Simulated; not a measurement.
```
CELL_PARAMETERS angstrom
-0.00762 3.56137 0.00963
-3.56596 0.00762 0.00354
-0.00597 0.01625 5.98793
ATOMIC_POSITIONS crystal
Fe 0.50167 0.00601 0.17487
Fe 0.99740 0.49375 0.81383
O 0.99748 0.99710 0.00144
O 0.50905 0.49956 0.99487
Cl 0.49096 0.01944 0.64548
Cl 0.99509 0.49212 0.35169
```

Space group P1; a generated structure, not necessarily the stable one; not relaxed (largest force 1.5 eV/Å); computed pressure about 9 GPa in this cell; not the lowest SCF solution found, which lies 37 meV/atom lower; Hubbard U of 5.12 eV on Fe d only; site moments Fe: +3.9 μB (×2) in one cell of 6 atoms, with smaller moments on O (up to +0.52 μB) and Cl (up to +0.17 μB) (parallel moments (a ferromagnetic arrangement) in this solution); spin-polarised.

Theory: DFT, PAW plane waves, PBE+U.

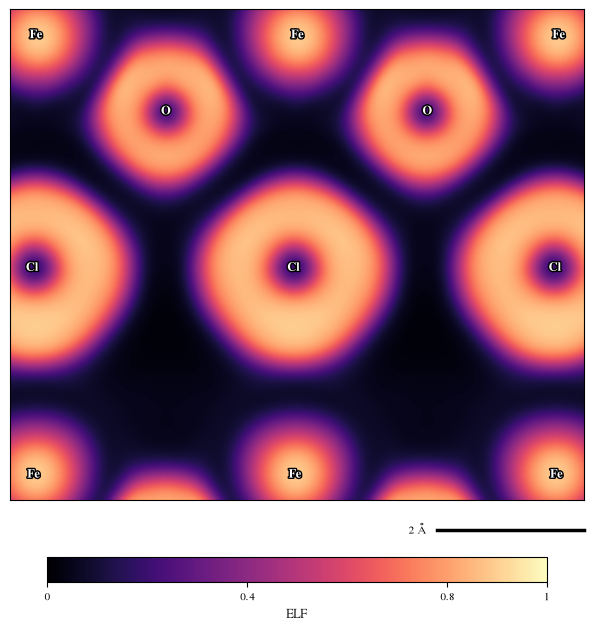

FeClO. ELF on the (010) plane of the conventional cell.

Core electrons are frozen (PAW), and the valence fields are smoothed inside the atomic spheres.

> What do the fields say about this system?

- The plane passes through Fe, O and Cl nuclei.
- Fe–O (2.04 Å): the ELF peaks at about 0.85 in the valence shell of O, 0.6 Å from its nucleus, and is about 0.20 at the midpoint; no localised pair shows between them.
- Fe–O (2.08 Å): the ELF peaks at about 0.85 in the valence shell of O, 0.6 Å from its nucleus, and is about 0.20 at the midpoint; no localised pair shows between them.
- Fe–Cl (2.82 Å): the ELF peaks at about 0.90 in the valence shell of Cl, 0.8 Å from its nucleus, and drops to about 0.10 between the two atoms; no shared electron pair shows on this line.
- The features right at Fe lie inside the PAW spheres, where the map follows smoothed inner orbitals and isn't to be read closely.

> Does the calculation give a band gap?

It is gapped, with a Kohn–Sham gap of 0.73 eV on the k-point mesh (the band edges may lie off the mesh, which would make the gap smaller).

Timing: the run behind this (6 atoms in its input) took 59 s on one thread (processor not recorded). The program was a development build.
